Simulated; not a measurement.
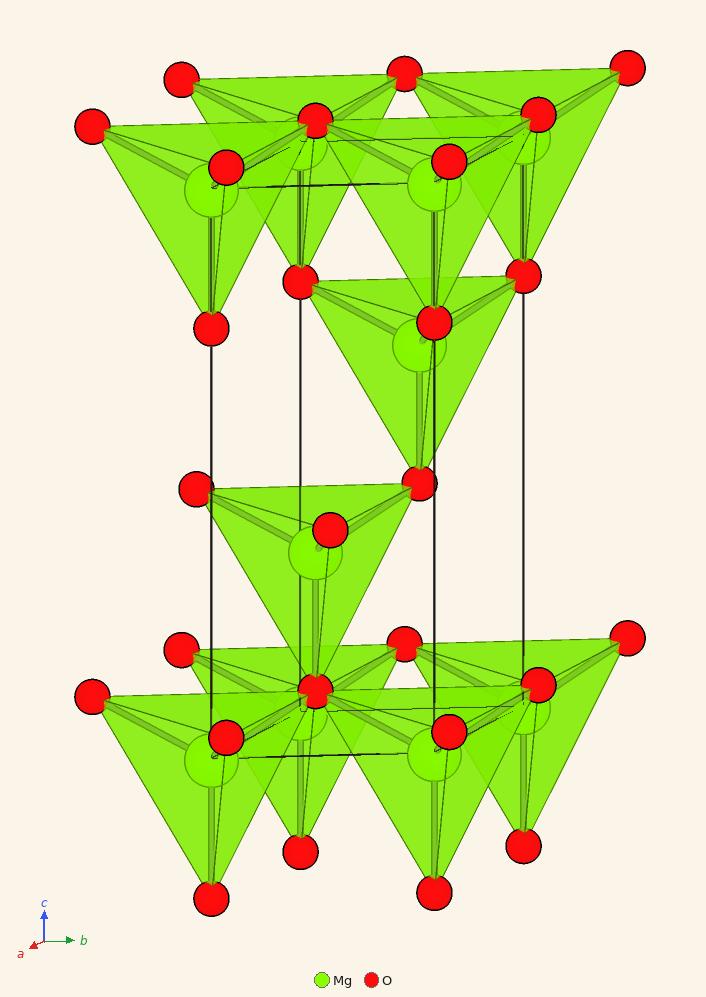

Shown here is a polyhedral view of the crystal, taken slightly off an axis. The conventional unit cell is drawn as a box. A few atoms beyond the faces are included.

MgO, space group R3m (No. 160), a = 3.098 Å, b = 3.098 Å, c = 8.081 Å, α = 90.00°, β = 90.00°, γ = 120.00°. The structure was taken from a structure type filled with these elements by a generator (whether the compound takes this form wasn't checked). The cell was then strained or its atoms displaced on purpose. It went into a calculation with the program.

This one geometry was computed with an electronic-structure code (DFT, plane waves, PAW) at three levels of theory: HSE06, r2SCAN and PBE. It was relaxed with r2SCAN and then strained.

### Which level gives the highest pressure at this volume, and what does that say about its equilibrium volume?

Highest: PBE (12.3 GPa), which points to the largest equilibrium volume. Lowest, with the smallest volume: HSE06 (8.2 GPa) and r2SCAN (8.2 GPa). Levels within 0.5 GPa of each other can't be told apart.

### How does the band gap change with the level of theory?

PBE: a gap of 3.81 eV, direct; r2SCAN: a gap of 4.50 eV, direct; HSE06: a gap of 5.45 eV, direct.

### Collect the results in a table.

| level | cutoff (eV) | k-mesh of the run's cell | gap (eV) | pressure (GPa) |
| --- | --- | --- | --- | --- |
| HSE06 | 420 | 8×8×8 | 5.45 | 8.2 |
| r2SCAN | 500 | 10×10×10 | 4.50 | 8.2 |
| PBE | 420 | 10×10×10 | 3.81 | 12.3 |

Gaps are taken on the k-mesh, the band path or extra points of each run.

Wall-clock times with 2 atoms in the input: PBE single point, 3.6 s; r2SCAN single point, 7 s; HSE06 single point, 73 s. They ran on 2 threads (processor not recorded). The times give a sense of scale, and aren't a controlled comparison. The program was a development build.
